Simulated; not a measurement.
# Cs on Co(0001): change of the work function, part 2 of 4

How does Cs on the fcc site change the work function of Co(0001) as the layer fills?

Plane-wave DFT, PBE, built-in PAW.

So far, work function, upper face (eV): step 2 (the clean slab) 4.93.

## 3. Adsorbate added, k-mesh 4×4×1, coverage 0.111 ML

System of this step: Cs/Co(0001). The cell holds 37 atoms: 36 Co and 1 Cs. Cell: a = 7.530 Å, b = 7.530 Å, c = 27.551 Å, α = 90.0°, β = 90.0°, γ = 60.0°. Vacuum lies along c.

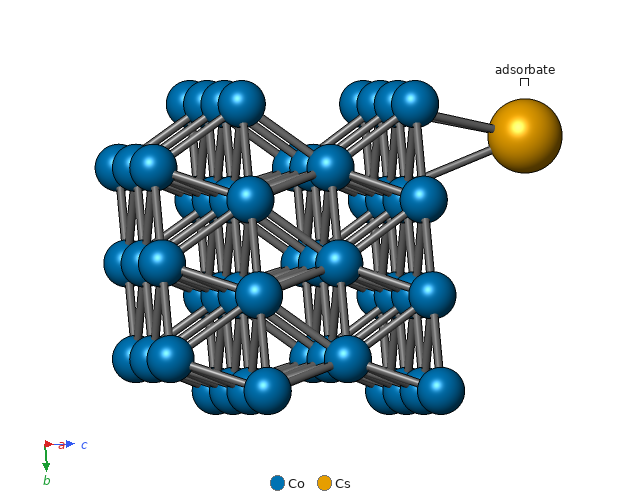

The cell of this step (cobalt blue, caesium orange). Some periodic images of atoms are drawn too.

The clean slab as it ended is repeated in the plane and the adsorbate is set on one face; the cell's size fixes the coverage, and the k-mesh shrinks with it to keep the sampling density about even. Adsorbate and upper layers relax, since the dipole depends on the height.

Contents of input.yaml:

```yaml
crystal:
  lattice:
    - [7.53, 0.0, 0.0]
    - [3.765, 6.5211712905, 0.0]
    - [0.0, 0.0, 27.5511662763]
  atoms:
    - { symbol: Co, position: [0.2222222222, 0.2222222222, 0.3266649371], spin: 1.82 }
    - { symbol: Co, position: [0.0, 0.0, 0.4005496497], spin: 1.76 }
    - { symbol: Co, position: [0.2222222222, 0.2222222222, 0.4747899592], spin: 1.74 }
    - { symbol: Co, position: [0.0, 0.0, 0.5454012703], spin: 1.79 }
    - { symbol: Co, position: [0.2222222222, 0.5555555556, 0.3266649371], spin: 1.82 }
    - { symbol: Co, position: [0.0, 0.3333333333, 0.4005496497], spin: 1.76 }
    - { symbol: Co, position: [0.2222222222, 0.5555555556, 0.4747899592], spin: 1.74 }
    - { symbol: Co, position: [0.0, 0.3333333333, 0.5454012703], spin: 1.79 }
    - { symbol: Co, position: [0.2222222222, 0.8888888889, 0.3266649371], spin: 1.82 }
    - { symbol: Co, position: [0.0, 0.6666666667, 0.4005496497], spin: 1.76 }
    - { symbol: Co, position: [0.2222222222, 0.8888888889, 0.4747899592], spin: 1.74 }
    - { symbol: Co, position: [0.0, 0.6666666667, 0.5454012703], spin: 1.79 }
    - { symbol: Co, position: [0.5555555556, 0.2222222222, 0.3266649371], spin: 1.82 }
    - { symbol: Co, position: [0.3333333333, 0.0, 0.4005496497], spin: 1.76 }
    - { symbol: Co, position: [0.5555555556, 0.2222222222, 0.4747899592], spin: 1.74 }
    - { symbol: Co, position: [0.3333333333, 0.0, 0.5454012703], spin: 1.79 }
    - { symbol: Co, position: [0.5555555556, 0.5555555556, 0.3266649371], spin: 1.82 }
    - { symbol: Co, position: [0.3333333333, 0.3333333333, 0.4005496497], spin: 1.76 }
    - { symbol: Co, position: [0.5555555556, 0.5555555556, 0.4747899592], spin: 1.74 }
    - { symbol: Co, position: [0.3333333333, 0.3333333333, 0.5454012703], spin: 1.79 }
    - { symbol: Co, position: [0.5555555556, 0.8888888889, 0.3266649371], spin: 1.82 }
    - { symbol: Co, position: [0.3333333333, 0.6666666667, 0.4005496497], spin: 1.76 }
    - { symbol: Co, position: [0.5555555556, 0.8888888889, 0.4747899592], spin: 1.74 }
    - { symbol: Co, position: [0.3333333333, 0.6666666667, 0.5454012703], spin: 1.79 }
    - { symbol: Co, position: [0.8888888889, 0.2222222222, 0.3266649371], spin: 1.82 }
    - { symbol: Co, position: [0.6666666667, 0.0, 0.4005496497], spin: 1.76 }
    - { symbol: Co, position: [0.8888888889, 0.2222222222, 0.4747899592], spin: 1.74 }
    - { symbol: Co, position: [0.6666666667, 0.0, 0.5454012703], spin: 1.79 }
    - { symbol: Co, position: [0.8888888889, 0.5555555556, 0.3266649371], spin: 1.82 }
    - { symbol: Co, position: [0.6666666667, 0.3333333333, 0.4005496497], spin: 1.76 }
    - { symbol: Co, position: [0.8888888889, 0.5555555556, 0.4747899592], spin: 1.74 }
    - { symbol: Co, position: [0.6666666667, 0.3333333333, 0.5454012703], spin: 1.79 }
    - { symbol: Co, position: [0.8888888889, 0.8888888889, 0.3266649371], spin: 1.82 }
    - { symbol: Co, position: [0.6666666667, 0.6666666667, 0.4005496497], spin: 1.76 }
    - { symbol: Co, position: [0.8888888889, 0.8888888889, 0.4747899592], spin: 1.74 }
    - { symbol: Co, position: [0.6666666667, 0.6666666667, 0.5454012703], spin: 1.79 }
    - { symbol: Cs, position: [0.1111111111, 0.1111111111, 0.6733350629] }
magnetization:
  spin_polarized: true
kpoints:
  mp_grid: { grid: [4, 4, 1] }
hamiltonian:
  xc: pbe
scf:
  occupations: { method: fermi_dirac, width: 0.1 }
  convergence: { dr2_threshold: 1.0e-08 }
efield:
  axis: 3
  dipole_correction: true
  ramp_position: 0.97
  ramp_width: 0.06
relax:
  f_tol: 0.02
  max_steps: 60
  constraints:
    - { sites: [0, 1, 4, 5, 8, 9, 12, 13, 16, 17, 20, 21, 24, 25, 28, 29, 32, 33] }
output:
  write_potential: true
  write_density: true
  volumetric_format: npy
```

On the command line:

```
> dft run input.yaml --threads 4 --pin off --max-ram 16384MiB --backend cpu --events-out ev --progress --plain --runs-dir out
```

Numbers of over 12 decimals in the logs are rounded to 6 here.

Output:

```text
[...]
Crystal: 37 atoms, lattice volume = 1352.884 Å³
Basis set: ecut = 420 eV, 26493 PW (Γ), exchange–correlation on 108×108×384 points (8 copies of the dense FFT grid, shifted against one another)
Bands: 411, of which v1, the nominal top of the filled ones, is band 311 counted from 1 (310 counted from 0)
Symmetry: 6 space group operations
k-points: 4 of 16 (time reversal used)
[...]
Starting moments: Σ|m| = 63.99 μB on 36 of 37 sites
[...]
SCF iter   1: F=—  HF=-190186.498873 eV  |F-HF|=—  |Δ(HF+E_count)|=         —  Δρ=4.39e-2 (↑9.67e-3 ↓4.39e-2)  dr2=6.03e1  dr2_m=5.18e0  M=62.816 μB ∫|m|=64.874 μB  β_m=1.00  ethr=3.10e-3  p=0.000 e·Å  D=3.51e-6 V/Å  ΔV_dip=-0.00 eV  dr2_dipole=1.09e0  V_vac-E_F(+/−)=7.40/7.40 eV  ⟨swp⟩=9.0  Hψ=16603  notcnv=0  defer=315
[...]
SCF iter  19: F=-190200.734756 eV  HF=-190200.734756 eV  |F-HF|=5.62e-9  |Δ(HF+E_count)|=   6.11e-9  Δρ=5.34e-7 (↑1.69e-7 ↓5.34e-7)  dr2=8.17e-9  dr2_m=6.44e-10  M=61.130 μB ∫|m|=67.334 μB  ethr=1.22e-12  p=1.008 e·Å  D=1.35e-1 V/Å  ΔV_dip=-3.71 eV  dr2_dipole=1.09e-9  V_vac-E_F(+/−)=1.26/4.97 eV  ⟨swp⟩=6.1  Hψ=18999  notcnv=0
SCF 1 converged in 19 iterations: F = -190200.734756 eV  dr2 = 8.17e-9
[...]
relax step   1: F+E_penalty+E_count = -190200.73475625 eV  Δ(F+E_penalty+E_count) = +0.000e0 eV  max|allowed force component| = 6.366e-1 eV/Å  Δτ_max = 0.0000 Å  (19 SCF iters, accepted)
[...]
SCF iter   1: F=—  HF=-190200.799927 eV  |F-HF|=—  |Δ(HF+E_count)|=         —  Δρ=4.10e-4 (↑3.41e-4 ↓4.10e-4)  dr2=9.21e-3  dr2_m=1.08e-3  M=61.123 μB ∫|m|=67.335 μB  β_m=1.00  ethr=8.90e-7  p=1.008 e·Å  D=1.35e-1 V/Å  ΔV_dip=-3.71 eV  dr2_dipole=3.05e-3  V_vac-E_F(+/−)=1.26/4.97 eV  ⟨swp⟩=3.0  Hψ=12402  notcnv=0  defer=355
[...]
eigensolver tolerance schedule calibrated: the retry pair's looser diagonalisation under-reported the residual by θ = 0.40 (0.11/decade); ethr = c·dr2/N_el runs at the constant in force after the calibration composes with the one it found (an armed cap, an earlier calibration), c = 7.8e-2
[...]
SCF iter   2: F=—  HF=-190200.800402 eV  |F-HF|=—  |Δ(HF+E_count)|=   4.75e-4  Δρ=1.56e-4 (↑1.56e-4 ↓1.52e-4)  dr2=2.48e-3  dr2_m=6.80e-6  M=61.120 μB ∫|m|=67.333 μB  β_m=0.35  ethr=8.90e-7  p=1.006 e·Å  D=1.35e-1 V/Å  ΔV_dip=-3.71 eV  dr2_dipole=6.51e-4  V_vac-E_F(+/−)=1.27/4.97 eV  ⟨swp⟩=2.0  Hψ=4382  notcnv=0  defer=356
[...]
SCF iter  14: F=-190200.800647 eV  HF=-190200.800647 eV  |F-HF|=1.92e-9  |Δ(HF+E_count)|=  2.91e-11  Δρ=2.26e-7 (↑3.88e-8 ↓2.26e-7)  dr2=9.27e-10  dr2_m=1.24e-10  M=61.125 μB ∫|m|=67.335 μB  ethr=1.00e-12  p=1.010 e·Å  D=1.35e-1 V/Å  ΔV_dip=-3.72 eV  dr2_dipole=3.41e-11  V_vac-E_F(+/−)=1.25/4.97 eV  ⟨swp⟩=6.2  Hψ=15946  notcnv=0
SCF 2 converged in 14 iterations: F = -190200.800647 eV  dr2 = 9.27e-10
[...]
relax step   2: F+E_penalty+E_count = -190200.80064708 eV  Δ(F+E_penalty+E_count) = -6.589e-2 eV  max|allowed force component| = 5.475e-1 eV/Å  Δτ_max = 0.1087 Å  (14 SCF iters, accepted)
SCF iter   1: F=—  HF=-190200.888912 eV  |F-HF|=—  |Δ(HF+E_count)|=         —  Δρ=8.65e-4 (↑7.01e-4 ↓8.65e-4)  dr2=7.18e-2  dr2_m=4.78e-3  M=61.128 μB ∫|m|=67.356 μB  β_m=1.00  ethr=4.86e-5  p=1.010 e·Å  D=1.35e-1 V/Å  ΔV_dip=-3.72 eV  dr2_dipole=3.01e-2  V_vac-E_F(+/−)=1.26/4.98 eV  ⟨swp⟩=8.2  Hψ=10349  notcnv=0  defer=318
[...]
SCF iter  13: F=-190200.886234 eV  HF=-190200.886234 eV  |F-HF|=2.88e-9  |Δ(HF+E_count)|=   4.16e-9  Δρ=4.59e-7 (↑1.36e-7 ↓4.59e-7)  dr2=3.98e-9  dr2_m=5.57e-10  M=61.145 μB ∫|m|=67.362 μB  ethr=1.00e-12  p=0.972 e·Å  D=1.30e-1 V/Å  ΔV_dip=-3.58 eV  dr2_dipole=3.07e-11  V_vac-E_F(+/−)=1.39/4.97 eV  ⟨swp⟩=6.0  Hψ=18432  notcnv=0
SCF 3 converged in 13 iterations: F = -190200.886234 eV  dr2 = 3.98e-9
[...]
relax step   3: F+E_penalty+E_count = -190200.88623392 eV  Δ(F+E_penalty+E_count) = -8.559e-2 eV  max|allowed force component| = 2.632e-1 eV/Å  Δτ_max = 0.1961 Å  (13 SCF iters, accepted)
[...]
relax step   4: F+E_penalty+E_count = -190200.90294546 eV  Δ(F+E_penalty+E_count) = -1.671e-2 eV  max|allowed force component| = 1.270e-1 eV/Å  Δτ_max = 0.1950 Å  (13 SCF iters, accepted)
[...]
relax step   5: F+E_penalty+E_count = -190200.90612639 eV  Δ(F+E_penalty+E_count) = -3.181e-3 eV  max|allowed force component| = 2.952e-2 eV/Å  Δτ_max = 0.0496 Å  (12 SCF iters, accepted)
SCF iter   1: F=—  HF=-190200.905621 eV  |F-HF|=—  |Δ(HF+E_count)|=         —  Δρ=1.93e-4 (↑1.54e-4 ↓1.93e-4)  dr2=7.12e-4  dr2_m=3.30e-4  M=61.111 μB ∫|m|=67.314 μB  β_m=1.00  ethr=4.29e-7  p=0.926 e·Å  D=1.24e-1 V/Å  ΔV_dip=-3.41 eV  dr2_dipole=1.20e-4  V_vac-E_F(+/−)=1.56/4.97 eV  ⟨swp⟩=3.1  Hψ=6238  notcnv=0  defer=363
[...]
SCF iter  12: F=-190200.906364 eV  HF=-190200.906364 eV  |F-HF|=3.90e-9  |Δ(HF+E_count)|=   1.05e-9  Δρ=3.66e-7 (↑8.95e-8 ↓3.66e-7)  dr2=3.41e-9  dr2_m=3.95e-10  M=61.115 μB ∫|m|=67.317 μB  ethr=1.00e-12  p=0.926 e·Å  D=1.24e-1 V/Å  ΔV_dip=-3.41 eV  dr2_dipole=5.30e-10  V_vac-E_F(+/−)=1.56/4.97 eV  ⟨swp⟩=6.0  Hψ=15788  notcnv=0
SCF 6 converged in 12 iterations: F = -190200.906364 eV  dr2 = 3.41e-9
relax step   6: F+E_penalty+E_count = -190200.90636372 eV  Δ(F+E_penalty+E_count) = -2.373e-4 eV  max|allowed force component| = 3.359e-3 eV/Å  Δτ_max = 0.0033 Å  (12 SCF iters, accepted)
NSCF: frozen V_eff on 4 k-points
[...]
SCF converged after 12 iterations
Magnetization: 61.1149 μB (341.0574 up, 279.9426 down)
Absolute magnetization: 67.3355 μB (∫|ρ↑−ρ↓|, with the PAW one-centre terms)
[...]
Per-site moments (μB) at R_I (Å): [(1.819513, 1.030734), (1.754075, 1.030734), (1.729292, 0.998149), (1.735028, 0.993329), (1.819131, 1.030734), (1.754075, 1.030734), (1.741283, 1.003512), (1.735028, 0.993329), (1.819513, 1.030734), (1.755705, 1.030734), (1.729292, 0.998149), (1.791732, 1.004589), (1.819131, 1.030734), (1.754075, 1.030734), (1.741283, 1.003512), (1.735028, 0.993329), (1.819131, 1.030734), (1.755533,  [...]
Free energy (F): -190200.906364 eV
[...]
Internal energy: -190199.699307 eV  (E = F + TS)
E sigma→0 (E₀):  -190200.302835 eV
Entropy (-TS):   -1.207057 eV (-32.623 meV/atom)
Fermi energy:    3.525407 eV
Dipole field:    D = 0.123825 V/Å  (p = 0.925776 e·Å, saw-weighted, corrected)
Work function:   Φ+ = 1.5597 eV   Φ− = 4.9712 eV
[...]
--- Forces (eV/Å), atoms counted from 1 ---
  atom   1  Co     0.00152116     0.00087824     0.50685240
  atom   2  Co    -0.00811682    -0.00468625    -0.51675630
  atom   3  Co     0.00120509     0.00069576    -0.00077526
  atom   4  Co     0.00290904     0.00167953    -0.00012079
  atom   5  Co    -0.00028007     0.00016170     0.50827557
  atom   6  Co    -0.00000000     0.00937250    -0.51675630
  atom   7  Co     0.00071328    -0.00041181     0.00090459
  atom   8  Co    -0.00000000    -0.00335907    -0.00012079
  atom   9  Co    -0.00000000    -0.00175648     0.50685240
  atom  10  Co     0.01324419    -0.00764654    -0.50125135
  atom  11  Co     0.00000000    -0.00139152    -0.00077526
  atom  12  Co    -0.00151093     0.00087233    -0.00199592
  atom  13  Co     0.00000000    -0.00032340     0.50827557
  atom  14  Co     0.00811682    -0.00468625    -0.51675630
  atom  15  Co     0.00000000     0.00082363     0.00090459
  atom  16  Co    -0.00290904     0.00167953    -0.00012079
  atom  17  Co     0.00028007     0.00016170     0.50827557
  atom  18  Co     0.02011931     0.01161589    -0.50342740
  atom  19  Co    -0.00071328    -0.00041181     0.00090459
  atom  20  Co     0.00050217     0.00028993    -0.00075869
  atom  21  Co     0.00192093    -0.00110905     0.50836298
  atom  22  Co     0.00000000    -0.02323178    -0.50342740
  atom  23  Co     0.00009991    -0.00005768     0.00061980
  atom  24  Co     0.00000000    -0.00057986    -0.00075869
  atom  25  Co    -0.00152116     0.00087824     0.50685240
  atom  26  Co    -0.00000000     0.01529308    -0.50125135
  atom  27  Co    -0.00120509     0.00069576    -0.00077526
  atom  28  Co     0.00000000    -0.00174467    -0.00199592
  atom  29  Co    -0.00000000     0.00221810     0.50836298
  atom  30  Co    -0.02011931     0.01161589    -0.50342740
  atom  31  Co     0.00000000     0.00011536     0.00061980
  atom  32  Co    -0.00050217     0.00028993    -0.00075869
  atom  33  Co    -0.00192093    -0.00110905     0.50836298
  atom  34  Co    -0.01324419    -0.00764654    -0.50125135
  atom  35  Co    -0.00009991    -0.00005768     0.00061980
  atom  36  Co     0.00151093     0.00087233    -0.00199592
  atom  37  Cs     0.00000000     0.00000000     0.00019733
  max |Σ_I F_I| component: 1.37e-5 eV/Å
--- Band table (eV; the first three rows and the last of 8) ---
  k-point 0 ↑: bands = [... 307 lower, 2.3573, 2.3575, 2.3575, 2.3684, 2.3773, 2.3853, 2.3853, 2.3868, ... 96 higher]
  k-point 1 ↑: bands = [... 307 lower, 2.3755, 2.3810, 2.3814, 2.3830, 2.4023, 2.4467, 2.4491, 2.4544, ... 96 higher]
  k-point 2 ↑: bands = [... 307 lower, 2.4241, 2.4421, 2.4461, 2.4522, 2.4537, 2.4581, 2.4638, 2.4658, ... 96 higher]
  k-point 3 ↓: bands = [... 307 lower, 4.3666, 4.3808, 4.4000, 4.4152, 4.4250, 4.4384, 4.4422, 4.4438, ... 96 higher]
--- Relaxed structure (6 steps of the walk, 6 accepted, 0 SCFs on fresh bases) ---
  F+E_penalty+E_count = -190200.90636372 eV   max|allowed force component| = 3.359e-3 eV/Å
  atoms:
    - { symbol: Co, position: [0.222222, 0.222222, 0.326665] }
    - { symbol: Co, position: [1.1111101403313757e-11, 1.1111101403313758e-11, 0.400550] }
    - { symbol: Co, position: [0.222595, 0.222595, 0.474484] }
    - { symbol: Co, position: [-0.000511797, -0.000511797, 0.544662] }
    - { symbol: Co, position: [0.222222, 0.555556, 0.326665] }
    - { symbol: Co, position: [1.1111084274872951e-11, 0.333333, 0.400550] }
    - { symbol: Co, position: [0.222247, 0.555543, 0.475057] }
    - { symbol: Co, position: [-0.000511797, 0.334357, 0.544662] }
    - { symbol: Co, position: [0.222222, 0.888889, 0.326665] }
    - { symbol: Co, position: [-2.2222279572048365e-11, 0.666667, 0.400550] }
    - { symbol: Co, position: [0.222595, 0.888143, 0.474484] }
    - { symbol: Co, position: [0.000202922, 0.666565, 0.546130] }
    - { symbol: Co, position: [0.555556, 0.222222, 0.326665] }
    - { symbol: Co, position: [0.333333, 1.1111101403313758e-11, 0.400550] }
    - { symbol: Co, position: [0.555543, 0.222247, 0.475057] }
    - { symbol: Co, position: [0.334357, -0.000511797, 0.544662] }
    - { symbol: Co, position: [0.555556, 0.555556, 0.326665] }
    - { symbol: Co, position: [0.333333, 0.333333, 0.400550] }
    - { symbol: Co, position: [0.555543, 0.555543, 0.475057] }
    - { symbol: Co, position: [0.333005, 0.333005, 0.545925] }
    - { symbol: Co, position: [0.555556, 0.888889, 0.326665] }
    - { symbol: Co, position: [0.333333, 0.666667, 0.400550] }
    - { symbol: Co, position: [0.556445, 0.888444, 0.474833] }
    - { symbol: Co, position: [0.333005, 0.667324, 0.545925] }
    - { symbol: Co, position: [0.888889, 0.222222, 0.326665] }
    - { symbol: Co, position: [0.666667, -2.2222234688031943e-11, 0.400550] }
    - { symbol: Co, position: [0.888143, 0.222595, 0.474484] }
    - { symbol: Co, position: [0.666565, 0.000202922, 0.546130] }
    - { symbol: Co, position: [0.888889, 0.555556, 0.326665] }
    - { symbol: Co, position: [0.666667, 0.333333, 0.400550] }
    - { symbol: Co, position: [0.888444, 0.556445, 0.474833] }
    - { symbol: Co, position: [0.667324, 0.333005, 0.545925] }
    - { symbol: Co, position: [0.888889, 0.888889, 0.326665] }
    - { symbol: Co, position: [0.666667, 0.666667, 0.400550] }
    - { symbol: Co, position: [0.888444, 0.888444, 0.474833] }
    - { symbol: Co, position: [0.666565, 0.666565, 0.546130] }
    - { symbol: Cs, position: [0.111111, 0.111111, 0.656993] }
```

Elapsed: 34 min, on 4 threads of Arm Neoverse V1, shared host; peak memory 11 GiB.

The steps of the relaxation:

```csv
step,energy less that of the first step (eV),largest force component (eV/Å)
1,0.0000,0.6366
2,-0.0659,0.5475
3,-0.1515,0.2631
4,-0.1682,0.1270
5,-0.1714,0.0295
6,-0.1716,0.0034
```

Forces are held to the 6 operations that the run works with; a distortion that breaks them can't arise in this run.

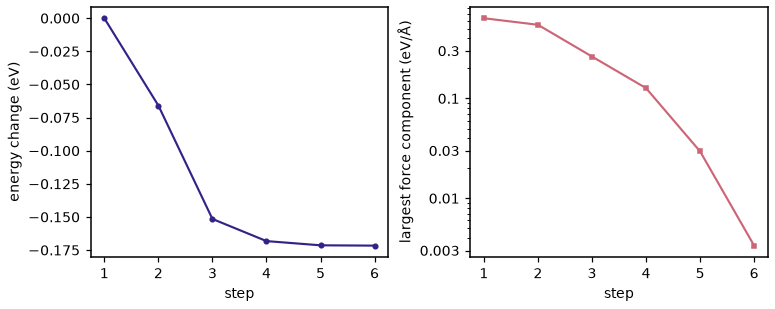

Energy and largest force along the relaxation.

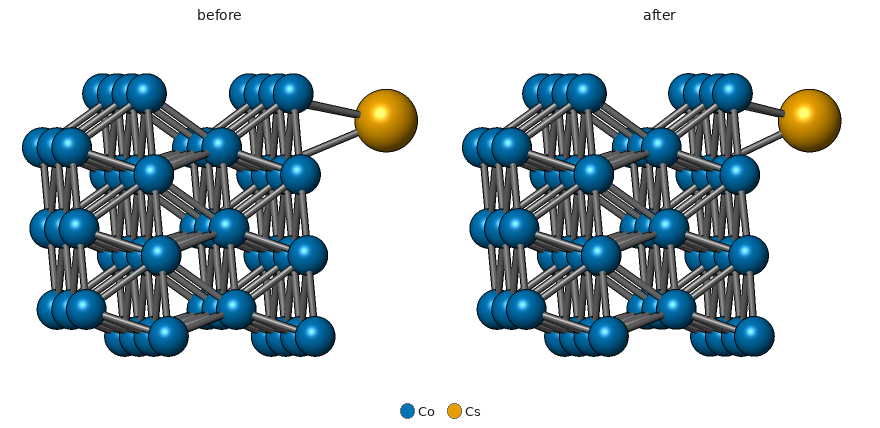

Before and after, at one scale.

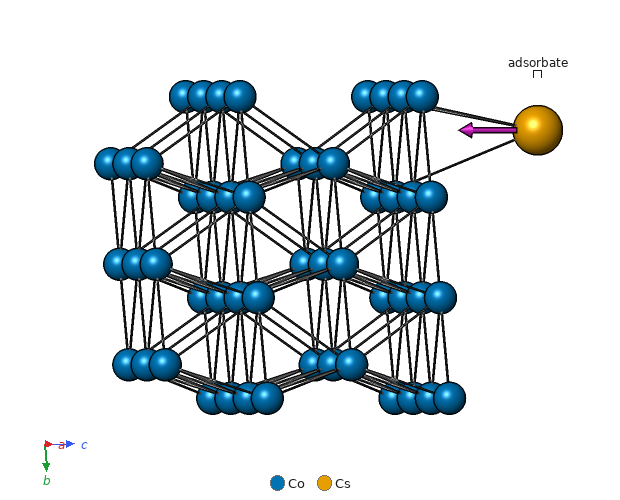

Displacements in the relaxation, exaggerated; the longest in the cell stands for 0.45 Å. Some periodic images of atoms are drawn too.

The atoms that moved most (Å):

```csv
atom,dx,dy,dz,length
Cs37,0.000,0.000,-0.450,0.450
Co4,-0.006,-0.003,-0.020,0.021
Co16,0.006,-0.003,-0.020,0.021
Co8,0.000,0.007,-0.020,0.021
Co36,-0.001,-0.001,0.020,0.020
Co12,0.001,-0.001,0.020,0.020
Co28,0.000,0.001,0.020,0.020
Co20,-0.004,-0.002,0.014,0.015
```

The relaxed structure:

```cif
data_structure
_symmetry_space_group_name_H-M 'P 1'
_symmetry_Int_Tables_number 1
_cell_length_a 7.5300
_cell_length_b 7.5300
_cell_length_c 27.5512
_cell_angle_alpha 90.000
_cell_angle_beta 90.000
_cell_angle_gamma 60.000
_cell_volume 1352.88
loop_
_atom_site_label
_atom_site_type_symbol
_atom_site_fract_x
_atom_site_fract_y
_atom_site_fract_z
_atom_site_occupancy
Co1 Co 0.22222 0.22222 0.32666 1
Co2 Co 0.00000 0.00000 0.40055 1
Co3 Co 0.22260 0.22260 0.47448 1
Co4 Co 0.99949 0.99949 0.54466 1
Co5 Co 0.22222 0.55556 0.32666 1
Co6 Co 0.00000 0.33333 0.40055 1
Co7 Co 0.22225 0.55554 0.47506 1
Co8 Co 0.99949 0.33436 0.54466 1
Co9 Co 0.22222 0.88889 0.32666 1
Co10 Co 0.00000 0.66667 0.40055 1
Co11 Co 0.22260 0.88814 0.47448 1
Co12 Co 0.00020 0.66657 0.54613 1
Co13 Co 0.55556 0.22222 0.32666 1
Co14 Co 0.33333 0.00000 0.40055 1
Co15 Co 0.55554 0.22225 0.47506 1
Co16 Co 0.33436 0.99949 0.54466 1
Co17 Co 0.55556 0.55556 0.32666 1
Co18 Co 0.33333 0.33333 0.40055 1
Co19 Co 0.55554 0.55554 0.47506 1
Co20 Co 0.33300 0.33300 0.54593 1
Co21 Co 0.55556 0.88889 0.32666 1
Co22 Co 0.33333 0.66667 0.40055 1
Co23 Co 0.55644 0.88844 0.47483 1
Co24 Co 0.33300 0.66732 0.54593 1
Co25 Co 0.88889 0.22222 0.32666 1
Co26 Co 0.66667 0.00000 0.40055 1
Co27 Co 0.88814 0.22260 0.47448 1
Co28 Co 0.66657 0.00020 0.54613 1
Co29 Co 0.88889 0.55556 0.32666 1
Co30 Co 0.66667 0.33333 0.40055 1
Co31 Co 0.88844 0.55644 0.47483 1
Co32 Co 0.66732 0.33300 0.54593 1
Co33 Co 0.88889 0.88889 0.32666 1
Co34 Co 0.66667 0.66667 0.40055 1
Co35 Co 0.88844 0.88844 0.47483 1
Co36 Co 0.66657 0.66657 0.54613 1
Cs37 Cs 0.11111 0.11111 0.65699 1
```

Numbers from this step:

```yaml
energy_at_zero_smearing: -190200.3028 eV
total_moment: 61.11 μB
work_function_upper_face: 1.560 eV
work_function_lower_face: 4.971 eV
dipole_along_the_normal: 0.9258 e·Å
step_between_the_vacuum_levels: -3.412 eV
```

(Continued in part 3 of 4.)

[Logs are printed without paths, hosts, clocks, repeated set-up lines and the standing remarks that a program may print on its own settings, such as how far it seeks lower states.]

[Hosts, paths, dates, database ids (printed as entryN), source tags and the programs' standing remarks are cut or masked in the printed files.]

[Maps of the electrostatic potential energy from the program leave out the sawtooth potential of an applied field or a dipole correction, so their vacuum need not be flat; planar profiles and work functions include it.]
